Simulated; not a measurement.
# Geometry relaxation of In2Ga3P5

- system: In2Ga3P5 (I-4m2, 10 atoms in the cell)
- method: DFT PBE, scalar-relativistic, plane waves, PAW, no spin polarisation

The structure was made by a generator, so it may or may not be a known phase.

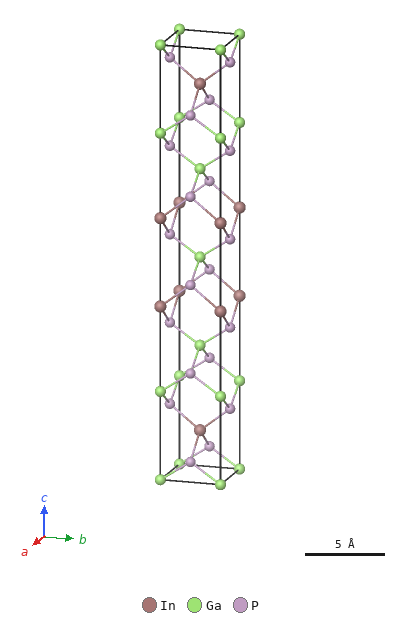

Figure 1. The input geometry (ball-and-stick view of the cell 2 times as large as that of the calculation, set on its symmetry axes, seen slightly off an axis). An atom can appear more than once, as a periodic image. Near neighbours in the periodic cell (some may lie outside the picture): In has 4 P at 2.55 Å; Ga has 4 P at 2.41 Å; P has 2 Ga at 2.41 Å and 2 In at 2.55 Å; P has 4 Ga at 2.41 Å.

## Input file
```yaml
crystal:
  lattice:
    - [-2.0045621, 2.0045621, 14.3061695]
    - [2.0045621, -2.0045621, 14.3061695]
    - [2.0045621, 2.0045621, -14.3061695]
  atoms:
    - { symbol: In, position: [0.398456, 0.398456, 0.0] }
    - { symbol: In, position: [0.601544, 0.601544, 0.0] }
    - { symbol: Ga, position: [0.796969, 0.796969, 0.0] }
    - { symbol: Ga, position: [0.0, 0.0, 0.0] }
    - { symbol: Ga, position: [0.203031, 0.203031, 0.0] }
    - { symbol: P, position: [0.343448, 0.843448, 0.5] }
    - { symbol: P, position: [0.95346, 0.45346, 0.5] }
    - { symbol: P, position: [0.54654, 0.04654, 0.5] }
    - { symbol: P, position: [0.156552, 0.656552, 0.5] }
    - { symbol: P, position: [0.75, 0.25, 0.5] }
basis:
  ecutwfc: 420
kpoints:
  mp_grid: { grid: [10, 10, 10] }
hamiltonian:
  xc: pbe
scf:
  occupations: { method: gaussian, width: 0.02 }
output:
  forces: true
  stress: true
  eigenvalues: true
  write_density: true
  write_potential: true
  elf: true
  volumetric_format: npy
relax:
  adjacent_minimum: "off"
  f_tol: 0.01
  max_steps: 80
  cell: { stress_tol: 0.05 }
```

Command:
```bash
dft run input.yaml --threads 4 --pin off --max-ram 8192MiB --backend cpu --events-out ev --progress --plain --runs-dir out
```

## The program's output
```
basis.fft_grid_basis auto: the FFT boxes are laid along the combinations [[1, -1, 0], [0, 1, 0], [1, 0, 1]] of the cell's own vectors, 5.670, 14.584 and 4.009 Å long. The dense box has 40×100×27 points. Along the cell's own vectors, as sized, it would have 100×100×100, 9.26 times as many. Of the 8 symmetry operations that the crystal satisfies within crystal.symmetry.tolerance (time reversal apart; of a slab, those that keep its plane) the dense box along the cell's own vectors carries 8, and the one as laid loses 7 of those. basis.fft_grid_basis: typed keeps the cell's own vectors: state it where this run's energies or levels are differenced outside the engine with another run's, or held beside a run that keeps those vectors. Those combinations have planes normal to reciprocal vector 3, as the cell's own vectors have. Each planar average written beside output.write_density, output.write_potential has a row for each plane of the box: 27. The volumetric files lie along those combinations, not along the cell's own vectors: a cube or XSF file states them, and fields.json those of NumPy files.
Engine: dft, aarch64-unknown-linux-gnu
Pseudopotentials: kind: paw
Pseudopotential: In, paw, valence charge 13, recommended cutoff 420 eV (normal), In.paw
Pseudopotential: Ga, paw, valence charge 13, recommended cutoff 420 eV (normal), Ga.paw
Pseudopotential: P, paw, valence charge 5, recommended cutoff 420 eV (normal), P.paw
Functional definition: PBE
  parameter kappa = 0.804
  parameter beta = 0.06672455060314922
  exchange = pbe_x(kappa = kappa, mu = beta*pi^2/3)
  correlation = pbe_c(beta = beta)
Crystal: 10 atoms, lattice volume = 229.944 Å³
Basis set: ecut = 420 eV, 4483 PW (Γ), FFT grids on a1−a2, a2, a1+a3, exchange–correlation on 80×200×54 points (8 copies of the dense FFT grid, shifted against one another)
Bands: 55, of which v1, the nominal top of the filled ones, is band 45 counted from 1 (44 counted from 0)
Symmetry: 8 space group operations
Space group: I-4m2 (ITA 119), of the structure as read, at distance tolerance 6.1e-5 Å
k-points: 102 of 1000 (time reversal used)
Non-local potential: In, projectors of the file, l = 0: 2, l = 1: 2, l = 2: 2, l = 3: 2
Non-local potential: Ga, projectors of the file, l = 0: 2, l = 1: 2, l = 2: 3, l = 3: 1
Non-local potential: P, projectors of the file, l = 0: 2, l = 1: 2, l = 2: 2
PAW form: soft (Blöchl's): semilocal exchange-correlation on the pseudo side does not see the compensation charge
PAW one-centre angular grid: In, 590 points (default); XC on 64 Gauss nodes
PAW one-centre angular grid: Ga, 590 points (default); XC on 64 Gauss nodes
PAW one-centre angular grid: P, 110 points (default); XC on 64 Gauss nodes
Initial density: superposition of atomic densities (neutral atoms: chi_scale 0, normalization atom), corrected by the library's trained network
Initial wavefunctions: pseudopotential atomic-orbital guess
Functional: x = pbe(κ = 0.804, μ = 0.2195149727645171), c = pbe(β = 0.06672455060314922)
SCF iter   1: F=—  HF=-26326.468901 eV  |F-HF|=—  |Δ(HF+E_count)|=         —  Δρ=1.49e-3  dr2=1.03e-2  ethr=1.77e-3  ⟨swp⟩=8.6  Hψ=25342  notcnv=0  defer=6
preconditioner: auto → Resta (q_TF=auto, 2.333 Å⁻¹)  ε∞=4.0  [insulator: Δε(μ)=0.880 eV  Ē_g=13.515 eV  σ=0.020 eV  W_gap=1.00  n_scr=54 (ndim 8)  ℏωp=23.2 eV  f_vac=0.019  D(μ)=0.00/eV (n_scr^D=0)  ε∞_Penn≈4.0]
SCF iter   2: F=—  HF=-26326.458228 eV  |F-HF|=—  |Δ(HF+E_count)|=   1.07e-2  Δρ=9.81e-4  dr2=2.48e-3  ethr=1.14e-5  ⟨swp⟩=2.8  Hψ=12254  notcnv=0  defer=413
SCF iter   3: F=—  HF=-26326.457914 eV  |F-HF|=—  |Δ(HF+E_count)|=   3.14e-4  Δρ=4.09e-4  dr2=6.57e-4  ethr=2.75e-6  ⟨swp⟩=2.2  Hψ=9575  notcnv=0  defer=413
SCF iter   4: F=—  HF=-26326.458063 eV  |F-HF|=—  |Δ(HF+E_count)|=   1.49e-4  Δρ=1.70e-4  dr2=9.81e-5  ethr=7.30e-7  ⟨swp⟩=2.7  Hψ=9704  notcnv=0  defer=413
SCF iter   5: F=—  HF=-26326.458227 eV  |F-HF|=—  |Δ(HF+E_count)|=   1.64e-4  Δρ=7.88e-5  dr2=1.83e-5  ethr=1.09e-7  ⟨swp⟩=2.6  Hψ=8660  notcnv=0  defer=413
SCF iter   6: F=—  HF=-26326.458254 eV  |F-HF|=—  |Δ(HF+E_count)|=   2.70e-5  Δρ=2.07e-5  dr2=2.95e-6  ethr=2.04e-8  ⟨swp⟩=2.0  Hψ=9795  notcnv=0  defer=413
SCF iter   7: F=—  HF=-26326.458255 eV  |F-HF|=—  |Δ(HF+E_count)|=   1.39e-6  Δρ=7.93e-6  dr2=5.87e-7  ethr=3.28e-9  ⟨swp⟩=2.1  Hψ=9159  notcnv=0  defer=413
SCF iter   8: F=-26326.458255 eV  HF=-26326.458255 eV  |F-HF|=2.43e-8  |Δ(HF+E_count)|=   2.33e-7  Δρ=2.27e-6  dr2=1.15e-8  ethr=1.11e-10  ⟨swp⟩=16.5  Hψ=49233  notcnv=0
SCF 1 converged in 8 iterations: F = -26326.458255 eV  dr2 = 1.15e-8
  greatest PAW one-centre occupation: 0.994 electrons in one spin orbital (limit 2), on the Ga atom at site 4 (counted from 0), in its partial waves of l = 2
relax step   1: F+E_penalty+E_count = -26326.45825521 eV  Δ(F+E_penalty+E_count) = +0.000e0 eV  max|allowed force component| = 1.387e-3 eV/Å  Δτ_max = 0.0000 Å  P = +0.023 GPa  Ω = 229.944 Å³  (8 SCF iters, dr2 threshold 1.00e-7 eV, accepted)
Initial density: handed on by an earlier stage of this run
Initial wavefunctions: pseudopotential atomic-orbital guess (no wavefunctions were taken with the density)
iter 1 solved again at ethr=6.96e-7 eV; its pass at ethr=3.10e-3 eV (dr2=6.26e-4 eV) is discarded
SCF iter   1: F=—  HF=-26326.458158 eV  |F-HF|=—  |Δ(HF+E_count)|=         —  Δρ=2.53e-6  dr2=1.22e-8  ethr=6.96e-7  ⟨swp⟩=4.1  Hψ=40644  notcnv=0
eigensolver tolerance schedule: the retry pair's looser diagonalisation over-reported the residual by 51170.61 of it (diagonalisation noise at an unbounded share of the residual, at the tolerance the schedule requests for it); recorded, not acted on — ethr = c·dr2/N_el stays at c = 1.0e-1
preconditioner: auto → Resta (q_TF=auto, 2.333 Å⁻¹)  ε∞=4.0  [insulator: Δε(μ)=0.887 eV  Ē_g=13.507 eV  σ=0.020 eV  W_gap=1.00  n_scr=54 (ndim 8)  ℏωp=23.2 eV  f_vac=0.014  D(μ)=0.00/eV (n_scr^D=0)  ε∞_Penn≈4.0]
SCF iter   2: F=—  HF=-26326.458255 eV  |F-HF|=—  |Δ(HF+E_count)|=   9.68e-5  Δρ=1.45e-6  dr2=5.54e-9  ethr=1.36e-11  ⟨swp⟩=3.8  Hψ=14424  notcnv=0
SCF iter   3: F=—  HF=-26326.458255 eV  |F-HF|=—  |Δ(HF+E_count)|=   8.19e-9  Δρ=9.28e-7  dr2=2.35e-9  ethr=6.16e-12  ⟨swp⟩=2.0  Hψ=10101  notcnv=0
SCF iter   4: F=—  HF=-26326.458255 eV  |F-HF|=—  |Δ(HF+E_count)|=   6.84e-9  Δρ=3.47e-7  dr2=3.60e-10  ethr=2.61e-12  ⟨swp⟩=2.0  Hψ=10098  notcnv=0
SCF iter   5: F=—  HF=-26326.458255 eV  |F-HF|=—  |Δ(HF+E_count)|=  4.22e-10  Δρ=1.91e-7  dr2=1.03e-10  ethr=1.00e-12  ⟨swp⟩=2.0  Hψ=9977  notcnv=0
SCF iter   6: F=-26326.458255 eV  HF=-26326.458255 eV  |F-HF|=1.46e-11  |Δ(HF+E_count)|=  7.28e-12  Δρ=7.74e-8  dr2=1.20e-11  ethr=1.00e-12  ⟨swp⟩=8.4  Hψ=29984  notcnv=0
SCF 2 converged in 6 iterations: F = -26326.458255 eV  dr2 = 1.20e-11
relax step   2: F+E_penalty+E_count = -26326.45825522 eV  Δ(F+E_penalty+E_count) = -8.084e-9 eV  max|allowed force component| = 1.391e-3 eV/Å  Δτ_max = 0.0000 Å  P = +0.023 GPa  Ω = 229.944 Å³  stress off target by 3.43e-2 GPa  SCF on the basis re-selected at this cell (its energy is not comparable with the rows above)  (6 SCF iters)
```

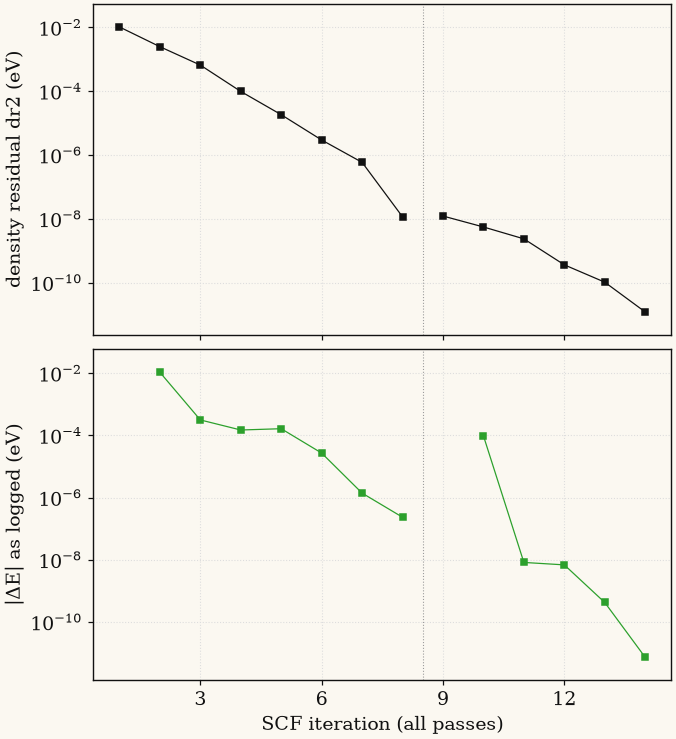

Figure 2. Convergence of the self-consistent field: density residual dr2 and size of the energy change against the SCF iteration. The dotted lines part the SCF passes of the relaxation: geometry steps, rejected trials and re-solves on a re-selected basis. The passes take 8 and 6 iterations.

```
basis re-selected at this cell: Δ(F+E_penalty+E_count) = -8.084e-9 eV, ΔP = +0.000 GPa vs the last step (what re-selecting the basis moved, of the pressure what is left beyond the Pulay correction that the steps carried, after the strain that the cell walked since its last selection, with what the two solves' SCF thresholds leave and, on support functions, any second-order correction that the steps lacked; it is no measure of the basis error at this ecutwfc). This SCF's stress stands 3.43e-2 GPa from its target on what of the cell is left free (relax.cell.stress_tol is 5.00e-2 GPa) and its largest allowed force component is 1.39e-3 eV/Å (relax.f_tol is 1.00e-2 eV/Å): within both
SCF converged after 6 iterations
Free energy (F): -26326.458255 eV
Harris-Foulkes:  -26326.458255 eV  (|F-HF|=1.46e-11)
Internal energy: -26326.458255 eV  (E = F + TS)
E sigma→0 (E₀):  -26326.458255 eV
Fermi energy:    7.120641 eV
--- Per-component energies (eV) ---
  E_band       = -310.584448
  E_kinetic    = 1180.376205
  E_local      = -9574.437291  (includes V_loc(G=0)·N_el)
  E_nonlocal   = 2179.525131
  E_hartree    = 4230.508971
  E_xc         = -942.616556
  E_vxc        = -672.960073  (∫ρ·V_xc dr)
  E_paw        = -17126.740794  (= ΣΔE_a)
  E_vpaw       = -1884.105982  (= ΣTr[D̂ρ^β])
  E_aug_tail   = -0.000256  (compensation charges beyond the density's cutoff)
  E_ewald      = -6273.073666
  E_smearing   = -0.000000  (= −TS)
  E_closure    = 0.000000  (closes the sum)
  Σ components = -26326.458255   (vs F -26326.458255, Δ=0.00e0)
--- Forces (eV/Å), atoms counted from 1 ---
  atom   1  In    -0.00000000     0.00000000    -0.00081311
  atom   2  In    -0.00000000     0.00000000     0.00081311
  atom   3  Ga    -0.00000000     0.00000000    -0.00139103
  atom   4  Ga    -0.00000000     0.00000000     0.00000000
  atom   5  Ga    -0.00000000     0.00000000     0.00139103
  atom   6  P      0.00000000     0.00000000     0.00080439
  atom   7  P      0.00000000     0.00000000    -0.00015322
  atom   8  P      0.00000000     0.00000000     0.00015322
  atom   9  P      0.00000000     0.00000000    -0.00080439
  atom  10  P      0.00000000     0.00000000     0.00000000
  max |Σ_I F_I| component: 8.33e-17 eV/Å
--- Stress (GPa, compression-positive) ---
        0.034327       0.000000      -0.000000
        0.000000       0.034327       0.000000
       -0.000000       0.000000       0.000293
  P = ⅓ Tr σ = 0.0230 GPa (0.230 kbar)
--- Band table (eV; the first three rows and the last of 102) ---
  k-point 0: bands = ["-7.9556", "-7.9530", "-7.9062", "-7.8805", "-7.8805", "-7.8751", "-7.8751", "-7.8472", "-7.8472", "-7.8414", "-7.8305", "-7.8149", "-7.8044", "-7.7912", "-7.7807", "-7.6030", "-7.5905", "-7.4351", "-7.4351", "-7.4332", "-7.4332", "-7.3633", "-7.3607", "-7.3406", "-7.3405", "-5.2345", "-4.7401", "-4.4547", "-3.1167", "-3.0715", "1.0223", "1.0511", "3.8058", "3.8328", "4.2062", "4.2062", "4.4200", "4.4200", "5.3158", "5.3158", "5.7868", "5.7868", "6.5221", "6.6768", "6.6768", "7.5642", "8.3392", "8.3612", "8.7898", "8.8739", "9.4589", "9.4942", "10.0720", "10.0863", "10.6223"]
  k-point 1: bands = ["-7.9518", "-7.9488", "-7.9050", "-7.8871", "-7.8829", "-7.8805", "-7.8727", "-7.8511", "-7.8481", "-7.8390", "-7.8272", "-7.8134", "-7.8064", "-7.7921", "-7.7828", "-7.5899", "-7.5788", "-7.4462", "-7.4447", "-7.4395", "-7.4379", "-7.3586", "-7.3559", "-7.3454", "-7.3454", "-5.0784", "-4.5965", "-4.3158", "-3.0433", "-3.0094", "0.9700", "1.0130", "3.2187", "3.2574", "3.9699", "3.9885", "4.2159", "4.2338", "5.0886", "5.0983", "5.5059", "5.8256", "5.9531", "6.2090", "6.3159", "8.6875", "8.9900", "9.0496", "9.3401", "9.3685", "9.8247", "9.8699", "10.0559", "10.1805", "10.5404"]
  k-point 2: bands = ["-7.9459", "-7.9403", "-7.9050", "-7.9034", "-7.9006", "-7.8786", "-7.8642", "-7.8563", "-7.8478", "-7.8338", "-7.8198", "-7.8117", "-7.8105", "-7.7951", "-7.7884", "-7.5607", "-7.5519", "-7.4726", "-7.4710", "-7.4422", "-7.4417", "-7.3591", "-7.3588", "-7.3466", "-7.3442", "-4.6280", "-4.1868", "-3.9236", "-2.8657", "-2.8644", "0.7966", "0.8971", "2.2649", "2.4162", "3.3439", "3.3987", "3.8982", "4.0914", "4.1344", "4.4319", "4.5226", "5.4875", "5.5820", "5.8177", "6.0823", "9.2711", "9.5194", "9.5810", "9.9229", "10.4150", "10.4875", "10.7620", "10.7889", "11.3595", "11.5600"]
  k-point 101: bands = ["-7.9569", "-7.9515", "-7.9065", "-7.8804", "-7.8804", "-7.8752", "-7.8752", "-7.8472", "-7.8472", "-7.8414", "-7.8305", "-7.8149", "-7.8044", "-7.7912", "-7.7807", "-7.6012", "-7.5923", "-7.4352", "-7.4352", "-7.4331", "-7.4331", "-7.3629", "-7.3611", "-7.3406", "-7.3405", "-5.1494", "-4.9931", "-4.0101", "-3.7611", "-2.6569", "0.4246", "2.3112", "2.3391", "4.1430", "4.1430", "4.6068", "4.6068", "5.0068", "5.0068", "5.3446", "5.3771", "6.2592", "6.2592", "6.3665", "6.3665", "8.2260", "8.3456", "8.5683", "8.6912", "8.8655", "9.0098", "9.6292", "9.9034", "10.2781", "10.4096"]
--- Relaxed structure (1 steps of the walk, 1 accepted, 1 SCFs on fresh bases) ---
  F+E_penalty+E_count = -26326.45825522 eV   max|allowed force component| = 1.391e-3 eV/Å   (the final SCF, on the basis selected at the relaxed cell)
  cell:  # Å, volume = 229.9442 Å³
    - [-2.0045621, 2.0045621, 14.3061695]
    - [2.0045621, -2.0045621, 14.3061695]
    - [2.0045621, 2.0045621, -14.3061695]
  atoms:
    - { symbol: In, position: [0.3984559999999999, 0.3984559999999999, 0.0] }
    - { symbol: In, position: [0.6015439999999999, 0.6015439999999999, 0.0] }
    - { symbol: Ga, position: [0.7969689999999999, 0.7969689999999999, 0.0] }
    - { symbol: Ga, position: [0.0, 0.0, 0.0] }
    - { symbol: Ga, position: [0.20303099999999996, 0.20303099999999996, 0.0] }
    - { symbol: P, position: [0.3434479999999999, 0.843448, 0.5] }
    - { symbol: P, position: [0.9534599999999999, 0.45346000000000003, 0.49999999999999994] }
    - { symbol: P, position: [0.5465400000000001, 0.04653999999999996, 0.5000000000000001] }
    - { symbol: P, position: [0.1565519999999999, 0.656552, 0.5000000000000001] }
    - { symbol: P, position: [0.7500000000000001, 0.24999999999999992, 0.5000000000000001] }
```

## Trajectory as extended XYZ (Å, eV, eV/Å), 2 frames, from step=1 to step=2
```
10
Lattice="-2.0046 2.0046 14.3062 2.0046 -2.0046 14.3062 2.0046 2.0046 -14.3062" Properties=species:S:1:pos:R:3:forces:R:3 step=1 energy=-26326.45826 pressure_GPa=0.02
In    0.0000    0.0000   11.4008    0.0000   0.0000  -0.0008
In    0.0000    0.0000   17.2116    0.0000   0.0000   0.0008
Ga    0.0000    0.0000   22.8031    0.0000   0.0000  -0.0014
Ga    0.0000    0.0000    0.0000    0.0000   0.0000   0.0000
Ga    0.0000    0.0000    5.8092    0.0000   0.0000   0.0014
P     2.0046    0.0000    9.8269    0.0000   0.0000   0.0008
P     0.0000    2.0046   12.9746    0.0000   0.0000  -0.0002
P     0.0000    2.0046    1.3316    0.0000   0.0000   0.0002
P     2.0046    0.0000    4.4793    0.0000   0.0000  -0.0008
P     0.0000    2.0046    7.1531    0.0000   0.0000   0.0000
10
Lattice="-2.0046 2.0046 14.3062 2.0046 -2.0046 14.3062 2.0046 2.0046 -14.3062" Properties=species:S:1:pos:R:3:forces:R:3 step=2 energy=-26326.45826 pressure_GPa=0.02
In    0.0000    0.0000   11.4008    0.0000   0.0000  -0.0008
In    0.0000    0.0000   17.2116    0.0000   0.0000   0.0008
Ga    0.0000    0.0000   22.8031    0.0000   0.0000  -0.0014
Ga    0.0000    0.0000    0.0000    0.0000   0.0000   0.0000
Ga    0.0000    0.0000    5.8092    0.0000   0.0000   0.0014
P     2.0046    0.0000    9.8269    0.0000   0.0000   0.0008
P     0.0000    2.0046   12.9746    0.0000   0.0000  -0.0002
P     0.0000    2.0046    1.3316    0.0000   0.0000   0.0002
P     2.0046    0.0000    4.4793    0.0000   0.0000  -0.0008
P     0.0000    2.0046    7.1531    0.0000   0.0000   0.0000
```

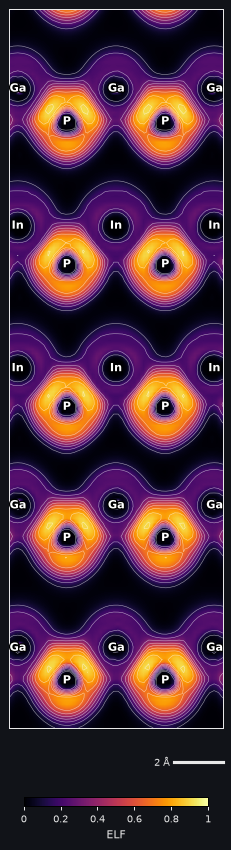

Figure 3. ELF on the (010) plane of the conventional cell. Ga–P (2.41 Å): the ELF is about 0.75 at the midpoint. In–P (2.55 Å): the ELF is about 0.55 at the midpoint. In a PAW calculation such maps are meaningful between the atoms, not at the nuclei.

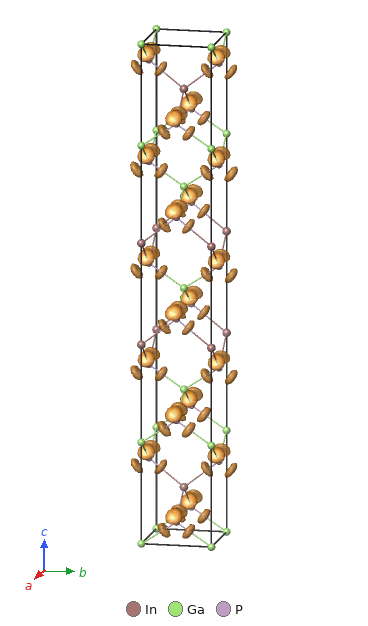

Figure 4. Isosurface of the electron localisation function at 0.85 (orange), seen slightly off an axis. Only the valence region is drawn (cores and ρ < 0.01 e/Å³ removed). Sticks mark near contacts. The outline is the cell set on symmetry axes. The ELF exceeds this value in 24 lobes of the valence shell of P pointing towards Ga and 16 lobes of the valence shell of P pointing towards In, counted in one cell of 20 atoms. Along the contacts the grid gives the following. Ga–P (2.41 Å): the ELF is about 0.75 at the midpoint. In–P (2.55 Å): the ELF is about 0.55 at the midpoint.

## Key numbers

```csv
quantity,value
outcome,converged
space group (tolerance 0.01 Å),I-4m2 (119)
electrons treated,90
free energy,−26326.4583 eV
Fermi energy,7.121 eV
gap on the k-point mesh,0.89 eV
pressure,0.02 GPa
final volume,229.94 Å³
largest force (length of the vector) at the end,0.001 eV/Å
final cell,"a = 14.584 Å, b = 14.584 Å, c = 14.584 Å, α = 164.20°, β = 164.20°, γ = 22.42°"
hardware,"4 threads of Arm Neoverse V2, 256 GiB of memory available, shared host"
wall time,1.9 min (CPU time 7.5 min)
peak memory,1.3 GiB
```
